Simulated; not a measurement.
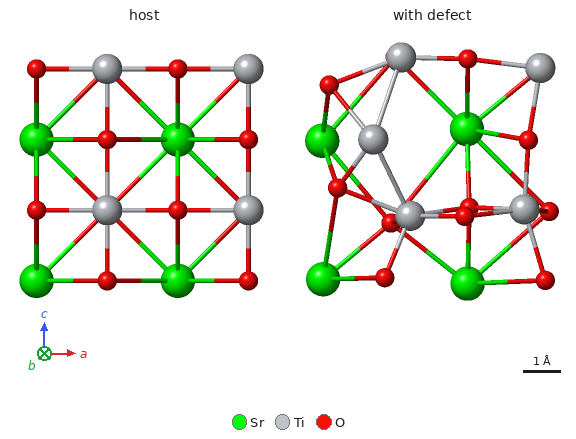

Left: perfect SrTiO₃. Right: the same region with a pair of point defects, after relaxing the atoms in a supercell of 40 sites. Style: ball-and-stick. Shown: the atoms within 4.6 Å of one point, in a slice 5.0 Å thick across the line of sight, along the b axis.

These are results of DFT, PBEsol, PAW, plane waves, not measurements. (plane-wave cutoff 420 eV; k-point mesh 1 × 1 × 1; mesh shifted by (0.25, 0.25, 0.25); collinear spin) Fermi-Dirac smearing of 0.01 eV. The axes drawn are those of the host's conventional cell.

> What kind of defect was made?

An oxygen atom is replaced by titanium and an extra oxygen atom is put between the host's atoms (an interstitial), the two sites 3.4 Å apart.

The charge state of the cell is 0.

> What does the relaxation do around it?

In the host the O atom has 2 Ti at 1.95 Å; the Ti atom ends with 4 O at 1.82 to 2.04 Å. The O atom starts at a place that has, in the undisturbed host, about 4 O at 1.94 to 1.95 Å, 2 Sr at 1.94 to 1.95 Å around it and ends with 2 Ti at 1.91 to 1.92 Å, 1 O at 2.17 Å. Of the host's atoms, an oxygen atom moves furthest from its site, by 0.97 Å. The Ti atom itself moves about 0.94 Å from where it was put, the exact value depending on how a shift of the host is counted. The O atom itself moves about 0.73 Å from where it was put, the exact value depending on how a shift of the host is counted. The cell ends without a net magnetic moment.

Limits of the set-up: the periodic images lie only 7.8 Å apart, so the values are limited by the cell's size.

Time and hardware: the PBEsol relaxation behind this (41 atoms in its input) needed 4.7 min (wall time) on 7 threads of Arm Neoverse V2. The command was `dft run in.yaml --threads 7 --pin off --max-ram 13300MiB --runs-dir r --events-out ev --progress --plain`. The machine was shared with other jobs. The program was a development build.
